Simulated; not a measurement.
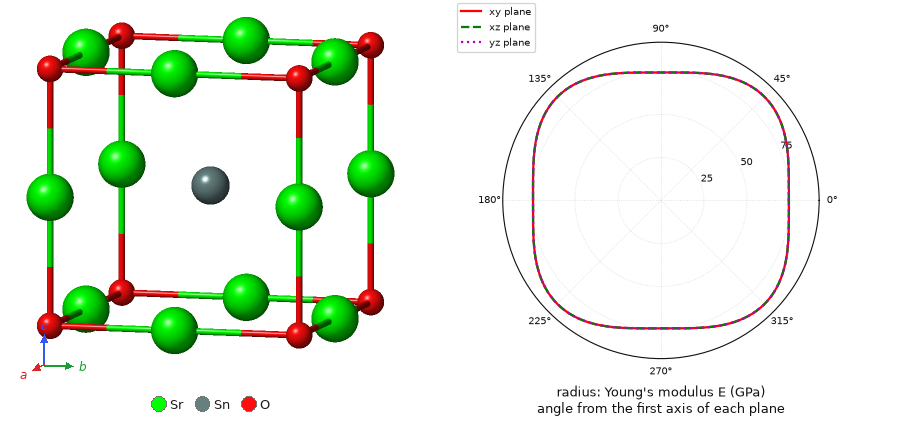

Plotted: Young's modulus as a function of direction in the xy, xz and yz planes for Sr₃SnO, space group Pm-3m (No. 221) (cell built by us, not taken from a database). The cell is drawn beside the plot.

The given structure:
```
CELL_PARAMETERS angstrom
5.17377 0.00000 0.00000
0.00000 5.17377 0.00000
0.00000 0.00000 5.17377
ATOMIC_POSITIONS crystal
Sr 0.00000 0.50000 0.00000
Sr 0.00000 0.00000 0.50000
Sr 0.50000 0.00000 0.00000
Sn 0.50000 0.50000 0.50000
O 0.00000 0.00000 0.00000
```

How it was computed, with an electronic-structure code: elastic stress-strain coefficients at zero temperature from small strains of the given cell, Voigt order xx yy zz yz xz xy, Cartesian axes of the cell vectors; plane waves with PAW datasets, Γ-centred k mesh. Level: PBE, no spin polarisation.

wave cutoff 420 eV; k mesh 8×8×8; occupations Fermi–Dirac; smearing width 0.15 eV; ions relaxed; strain amplitude 0.005.

Question: How anisotropic is Young's modulus?

Answer: Over all directions E runs from 74 to 89 GPa, a ratio of 1.20.

Question: What is E along the Cartesian axes and along their diagonal?

Answer: E is 74 GPa along x, y and z alike, and 89 GPa along the body diagonal x + y + z.

Caveats: metal sensitive to the k mesh.

Timing: the PBE elastic-constant run behind this (5 atoms in its input) took 53 s of wall time on one thread of Intel Xeon 6975P-C (Granite Rapids), with a peak memory of 0.7 GiB. Launch command: `dft run input.yaml --threads 1 --pin off --max-ram 2560MiB --backend cpu --events-out ev --progress --plain --runs-dir out`. The host was shared with other jobs. The program was a development build.
